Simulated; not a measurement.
System: Ta3N5.

Input

```
crystal:
  lattice:
    - [1.9431, -5.1059, 0.0]
    - [1.9431, 5.1059, 0.0]
    - [0.0, 0.0, 9.954528]
  atoms:
    - { symbol: Ta, position: [0.801666656, 0.198333344, 0.75] }
    - { symbol: Ta, position: [0.198333344, 0.801666656, 0.25] }
    - { symbol: Ta, position: [0.8662592715, 0.1337407285, 0.0596729627] }
    - { symbol: Ta, position: [0.1337407285, 0.8662592715, 0.5596729627] }
    - { symbol: Ta, position: [0.1337407285, 0.8662592715, 0.9403270373] }
    - { symbol: Ta, position: [0.8662592715, 0.1337407285, 0.4403270373] }
    - { symbol: "N", position: [0.2363285844, 0.7636714156, 0.75] }
    - { symbol: "N", position: [0.7636714156, 0.2363285844, 0.25] }
    - { symbol: "N", position: [0.9530199981, 0.0469800019, 0.6200413423] }
    - { symbol: "N", position: [0.0469800019, 0.9530199981, 0.1200413423] }
    - { symbol: "N", position: [0.0469800019, 0.9530199981, 0.3799586577] }
    - { symbol: "N", position: [0.9530199981, 0.0469800019, 0.8799586577] }
    - { symbol: "N", position: [0.6905137286, 0.3094862714, 0.5733712428] }
    - { symbol: "N", position: [0.3094862714, 0.6905137286, 0.0733712428] }
    - { symbol: "N", position: [0.3094862714, 0.6905137286, 0.4266287572] }
    - { symbol: "N", position: [0.6905137286, 0.3094862714, 0.9266287572] }
kpoints:
  mp_grid: { grid: [8, 8, 3] }
scf:
  occupations: { method: fermi_dirac, width: 0.02 }
hamiltonian:
  xc: pbe
  pseudopotentials: { kind: paw, frozen_core: stored }
output:
  forces: true
  stress: true
  populations: true
  efg: { quadrupole_moments_barn: { Ta: 3.17, "N": 0.02044 } }
  write_density: true
  write_potential: true
  elf: true
  volumetric_format: npy
relax:
  f_tol: 0.02
  max_steps: 60
```

Command:

```sh
dft run input.yaml --threads 4 --pin off --max-ram 8192MiB --backend cpu --events-out ev --progress --plain --runs-dir out
```

Below, planes, directions and counts refer to the conventional cell (a = 3.89 Å, b = 10.21 Å, c = 9.95 Å, α = 90.00°, β = 90.00°, γ = 90.00°).

The fields are those of the relaxed geometry.

Space group Cmcm; computed pressure about 13 GPa in this cell.

Computed with an electronic-structure code, DFT, PBE, plane-wave PAW, default files, scalar-relativistic, frozen cores.

**What will maps of the valence pseudo-density and electron localisation function show?**

Ta–N (1.94 Å): the density is about 1.1 e/Å³ at the midpoint; the ELF peaks at about 0.80 in the valence shell of N, 0.6 Å from its nucleus, and drops to about 0.30 between the two atoms.
Ta–Ta (2.98 Å): ρ at the midpoint is about 0.36 e/Å³; the ELF is about 0.25 at the midpoint; no shared electron pair shows on this line.
Ta–N (2.02 Å): ρ is about 0.9 e/Å³ halfway; the ELF peaks at about 0.85 in the valence shell of N, 0.6 Å from its nucleus, and drops to about 0.30 between the two atoms: no shared electron pair shows on this line.
Ta–N (2.11 Å): ρ at the midpoint is about 0.73 e/Å³; the ELF peaks at about 0.80 in the valence shell of N, 0.7 Å from its nucleus, and is about 0.25 at the midpoint: no shared electron pair shows on this line.

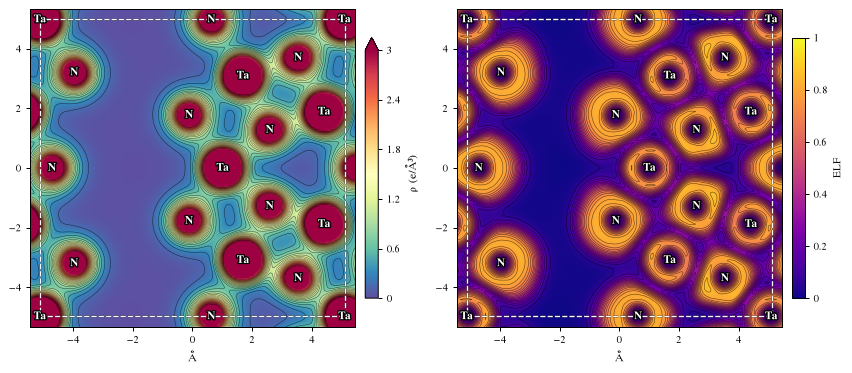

Computed valence pseudo-density and electron localisation function on the (100) plane of the conventional cell, in this order. 

In a PAW calculation such maps are meaningful between the atoms, not at the nuclei.

Run time: the run behind this (16 atoms in its input) took 41 s of wall time on 4 threads of Intel Xeon 6975P-C (Granite Rapids), with a peak memory of 1 GiB. The host was shared, so the time is rough. The program was a development build.
